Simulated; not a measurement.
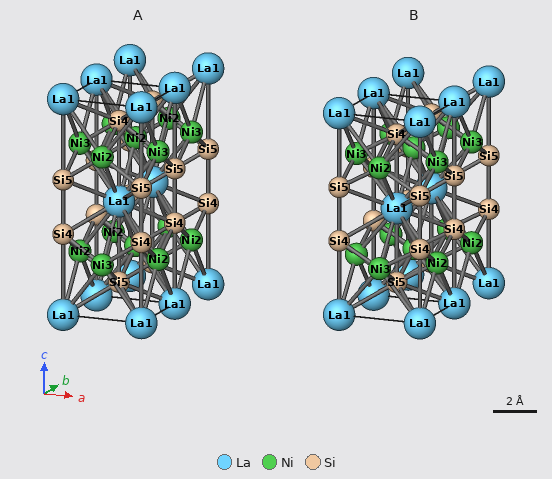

Two geometries of a crystal of LaSi2Ni2 (built on the ThCr2Si2 type) (coarse preliminary run), drawn at one scale. One is the start of a relaxation, the other its converged end. The picture is a ball-and-stick view of the conventional cell (2 times the calculation's cell), repeated 1 × 2 × 1 with one cell outlined, seen slightly off an axis. Lengths and directions refer to the drawn axes.

All numbers below come from DFT PBE, scalar-relativistic, plane waves, PAW. (plane-wave cutoff 420 eV; k-point mesh 8 × 8 × 8; occupations gaussian; smearing width 0.05 eV; collinear spin; cell and atoms relaxed; force threshold 0.03 eV/Å; at most 60 steps)

Q: Which geometry has the lower energy?

A: Structure B is the relaxed one. The largest moves relative to the cell, 0.066 Å, are those of Si4 and Si5. Si4 goes along −c. Ni and La stay in place. The volume changes by −0.4 %, with a = b 3.978 → 4.108 Å (+3.3 %), c 10.418 → 9.738 Å (−6.5 %). Near-neighbour distances that change, for instance: La1–Si4 3.897 → 3.576 Å, La1–Ni2 3.277 → 3.185 Å, La1–Si4 (another image) 3.104 → 3.179 Å, Si4–Si5 2.625 → 2.586 Å. The space group stays I4/mmm (No. 139). After 4 accepted moves (5 points after the start) the energy has fallen by 41.5 meV per atom. The largest force component goes from 0.72 to 0.0037 eV/Å. Pressure: −0.72 GPa at the start and 0.11 GPa at the end. At 1 point the geometry stayed and the basis and grid were re-selected for the new cell (energy shift of less than 0.05 meV per atom at most each time). The program noted that the starting moments weren't kept. Cost: 66 s on 4 threads of Arm Neoverse V2, with other jobs on the host, peak memory 0.62 GiB.
